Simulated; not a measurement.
System: rocksalt RbCl, space group Fm-3m (No. 225), 2 atoms in the primitive cell, relaxed with r2SCAN; cubic a = 6.612 Å. Starting point: PBE, built-in PAW set, no spin polarisation, no spin-orbit coupling, 4×4×4 k mesh, 420 eV cutoff, fixed occupations. Many-body step: G0W0 with empty bands 301, screening cutoff 150 eV and frequency treatment contour deformation.

In PBE the smallest gap over these k points is 4.96 eV, with direct gaps of 4.96 eV at Γ, 6.32 eV at X and 7.88 eV at W.

### What does G0W0 give?

Over the k points that were corrected, the smallest gap goes from 4.96 eV in PBE (direct at Γ) to 7.63 eV in G0W0 (direct at Γ), a change of +2.67 eV (+54 %). Counted from the valence top, the lowest empty level moves by +2.67 eV at Γ, +2.85 eV at X and +2.92 eV at W; over the 8 points that were corrected the shifts run from +2.67 to +2.92 eV: a spread of 0.25 eV on a mean of 2.81 eV, so one scissor shift describes this level only roughly. Only two empty levels a point were corrected, so a higher one could drop under them. The quasiparticle weight (renormalisation factor) lies between 0.80 and 0.87 for the top filled and first empty levels.

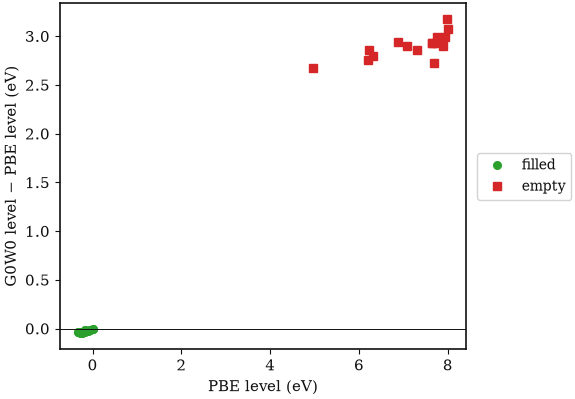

Change of each level from PBE to G0W0 against its PBE energy, both sets counted from their own valence top.

```
k point  PBE direct gap (eV)  G0W0 direct gap (eV)
      Γ                 4.96                  7.63
      X                 6.32                  9.20
      W                 7.88                 10.86
```

The k mesh is thin for GW. Bands, cutoffs and mesh are finite, so these values aren't at the basis limit.

Timing: the run behind this (2 atoms in its input) took 31 s on 4 threads of Arm Neoverse V1, with a peak memory of 0.83 GiB. The command was `dft run input.yaml --threads 4 --pin off --max-ram 4608MiB --backend cpu --events-out ev --progress --plain --runs-dir out`. The host was shared with other jobs. The program was a development build.
